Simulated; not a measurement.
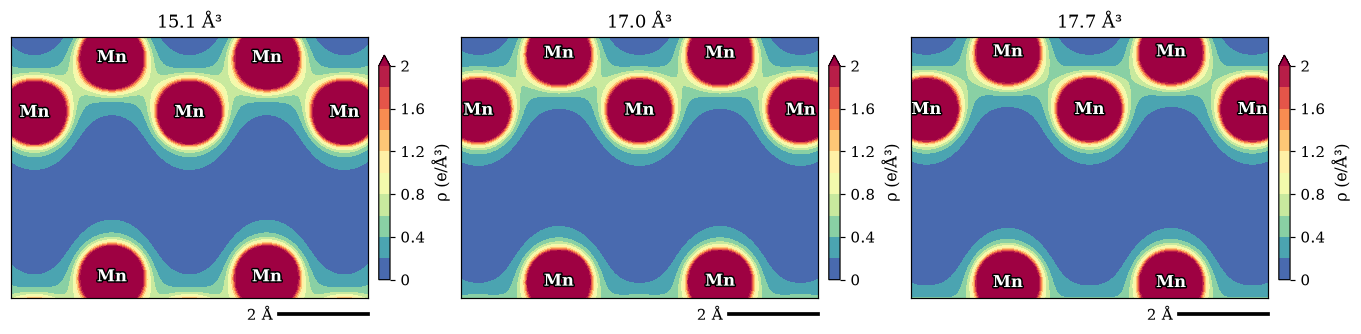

Mn. The valence pseudo-density of cells scaled evenly to different volumes (given per atom above each panel), on the (011̄) plane of each (indices in the axes of the cell below), at one length scale and on one colour scale.

A generated structure, not necessarily the stable one; spin-polarised.

Level of theory: DFT, BLYP, plane waves (420 eV) with PAW, scalar-relativistic.

The density is the valence pseudo-density of a PAW calculation; it isn't the true density close to the nuclei.

The largest cell:

```
Mn
1.0
     0.00000    2.60411    2.60411
     2.60411    0.00000    2.60411
     2.60411    2.60411    0.00000
Mn
2
Direct
  0.12500 0.12500 0.12500
  0.87500 0.87500 0.87500
```

| volume (Å³/atom) | Mn–Mn contact in the plane (Å) | ρ at its midpoint (e/Å³) | largest moment (μB) | 
| --- | --- | --- | --- |
| 15.14 | 2.142 | 0.734 | 1.30 | 
| 15.77 | 2.172 | ? | ? | 
| 17.03 | 2.228 | 0.618 | 1.93 | 
| 17.66 | 2.255 | 0.585 | 2.11 | 

Estimate the missing row, and compare with the calculation.

Answer. Over the known rows ln ρ falls by 2.01 per Å of Mn–Mn distance (a least-squares line), which gives 0.691 e/Å³ at 2.172 Å; the calculation gives 0.692 e/Å³. For the largest moment, a straight line in volume between the neighbouring rows gives 1.51 μB; the calculation gives 1.53.

Run times: 4 timed runs behind this (inputs of 2 atoms) took 10 to 71 s of wall time each, on 2 threads (processor not recorded). The program was a development build.
